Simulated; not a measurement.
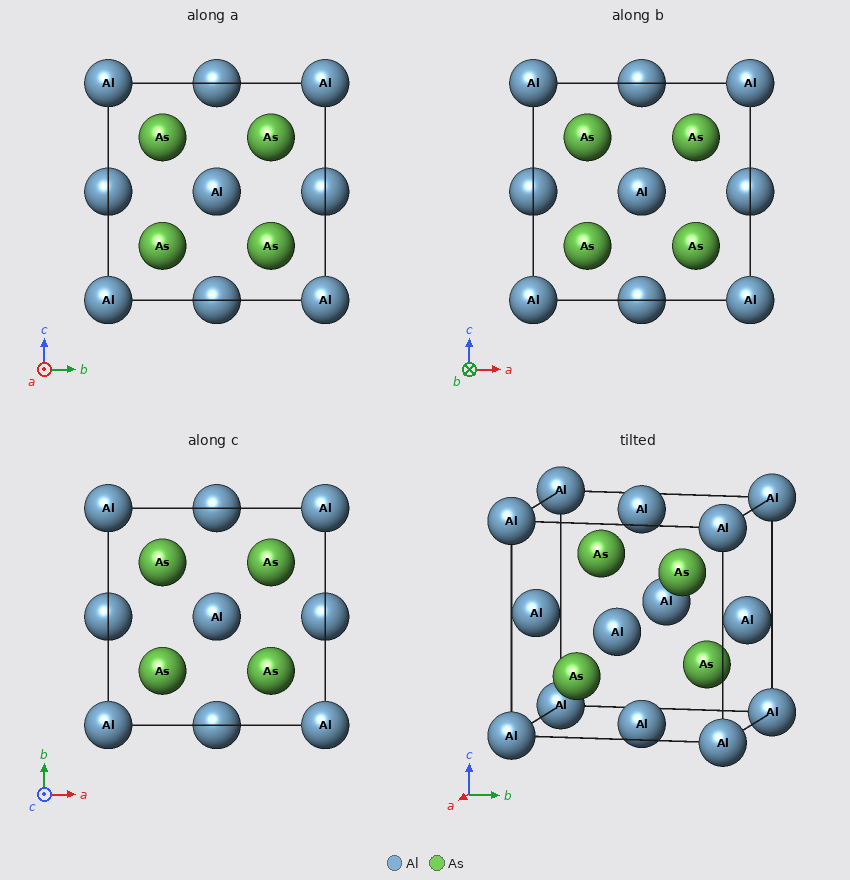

Shown here is a spheres-only view of the crystal, taken along the a axis, along the b axis, along the c axis and slightly off an axis. Thin lines show the conventional unit cell, with boundary atoms drawn in all their periodic places.

Lattice parameters: a = 5.451 Å, b = 5.451 Å, c = 5.451 Å, α = 90.00°, β = 90.00°, γ = 90.00°.

Reconstruct the structure as a table of Wyckoff sites.

Space group F-43m (No. 216).
```json
{"atom": "Al", "site": "4a", "x": "0.0000", "y": "0.0000", "z": "0.0000"}
{"atom": "As", "site": "4d", "x": "0.2500", "y": "0.2500", "z": "0.7500"}
```

The structure comes from a structure type filled with these elements by a generator (whether the compound takes this form wasn't checked). The cell was then strained or its atoms displaced on purpose. It was the input of a calculation with the program.

The run behind this (2 atoms in its input) needed 21 s of wall time on 2 threads of AMD EPYC 7R13 (Zen 3), with a peak memory of 0.92 GiB. The host was shared with other jobs. The program was a development build.
